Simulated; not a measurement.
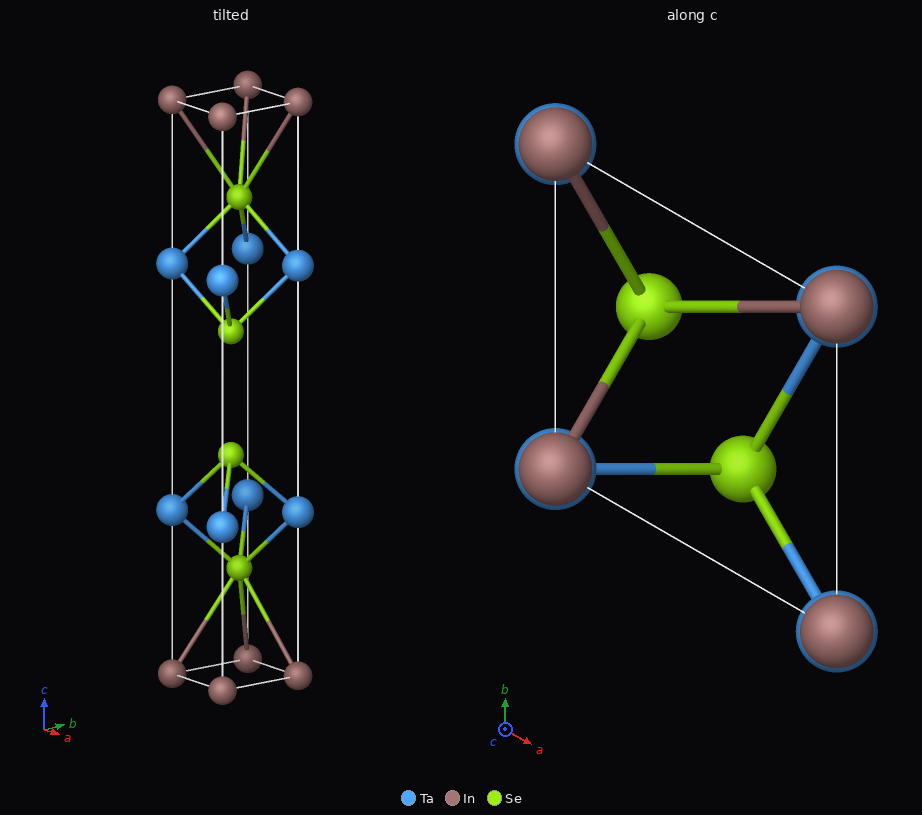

Ball-and-stick model, viewed slightly off an axis and along the c axis. The lines enclose the conventional unit cell; boundary atoms appear with their images. Cell: a = 3.42 Å, b = 3.42 Å, c = 15.66 Å, α = 90.00°, β = 90.00°, γ = 120.00°.

It goes back to a structure type filled with these elements by a generator (whether the compound takes this form wasn't checked). Earlier steps of the study, as a rule a relaxation of our own, may have changed the cell and positions, so they can lie some per cent off the listed ones. A calculation with the program used it as input.

What can be read from this drawing?

It has the composition Ta$_{2}$InSe$_{4}$. Its lattice is primitive hexagonal, its space group P-6m2 (No. 187). Atoms per cell: 7 (2 Ta, 1 In, 4 Se). With all contacts inside bonding distance counted, the coordination numbers are Ta 6, In 6 and Se 3 to 6 (mean 4.5). Some metal-metal contacts may not be counted.

All computed values are from DFT r2SCAN, scalar-relativistic, plane waves, PAW. Settings: plane-wave cutoff 500 eV, k-grid 12×12×4, Gaussian smearing of 0.1 eV, no spin polarisation.

Metal or not?

No gap: in this calculation bands cross the Fermi level.

State the Bader charges by element.

Ta +1.65 e; In +0.33 e; Se -0.97 to -0.84 e.

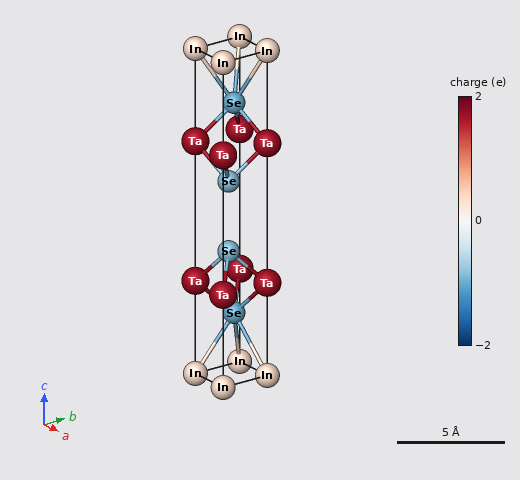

The atoms coloured by those charges. The run's cell of 7 atoms is drawn.

Is the structure in equilibrium?

No. The largest force is 0.36 eV/Å, on Se. The pressure is 1.8 GPa, so the cell would expand.

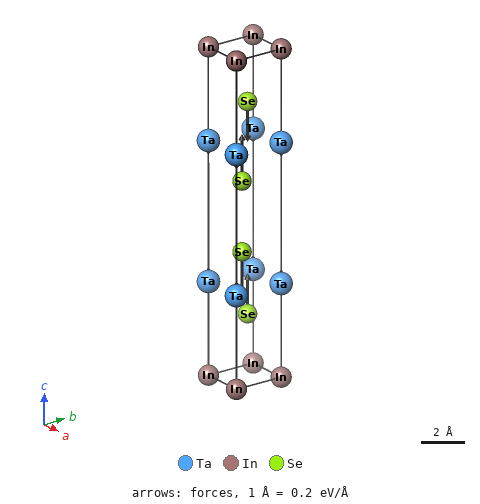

The forces as arrows. The run's cell of 7 atoms is drawn.

The r2SCAN single point behind this (7 atoms in its input) needed 9.9 min (wall time) on one thread of Intel Xeon at 2.5 GHz (Skylake/Cascade Lake), with a peak memory of 1.5 GiB. Command: `dft run input.yaml --threads 1 --pin off --max-ram 2560MiB --backend cpu --events-out ev --progress --plain --runs-dir out`. The host was shared with other jobs. The program was a development build.
